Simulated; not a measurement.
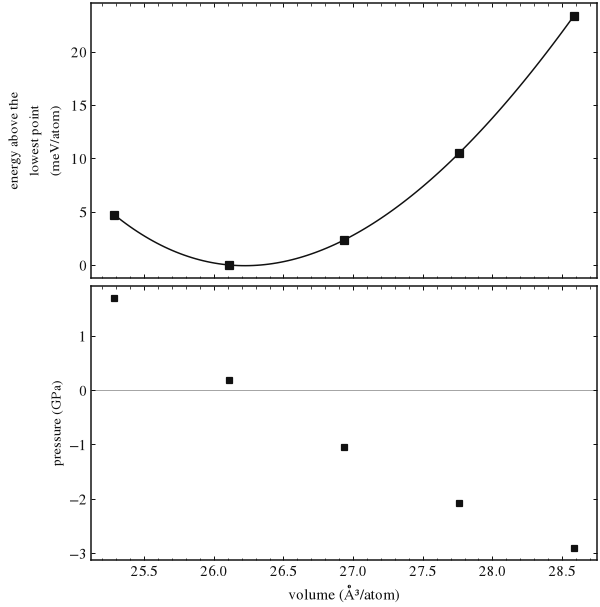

Plotted: energy above the lowest point and pressure against volume for In, space group Fm-3m (No. 225) (one of a set of cubic test structures, which need not be the stable phase).

Method: equation of state of a cubic crystal from periodic Kohn-Sham density functional theory without spin, third-order Birch-Murnaghan fit to the free energies; pressure corrected for the finite basis (development build). Level: r2SCAN.

structure type fcc; atoms in cell 1; space group number 225; lattice centring face-centred primitive; k mesh 12×12×12; occupation method Fermi–Dirac; occupation width 0.1 eV; wave cutoff 700 eV; datasets hard PAW; density tolerance 1e−09 eV; bands 15; density cutoff ratio 4; search for lower states default; xc grid level 2.

How stiff is the solid, and where is its volume at rest?

A third-order Birch–Murnaghan fit gives V0 = 26.22 Å³/atom, B0 = 42.3 GPa and B′ = 5.3.

Read off the course of the pressure.

It falls from 1.693 GPa at volume 25.29 Å³/atom to −2.903 GPa at 28.58 Å³/atom, and changes sign near 26.23 Å³/atom.

Caveats: cubic model structure, not the ambient form; modest k-mesh, values are not fully converged in k; pseudopotentials made with PBE, not this functional.
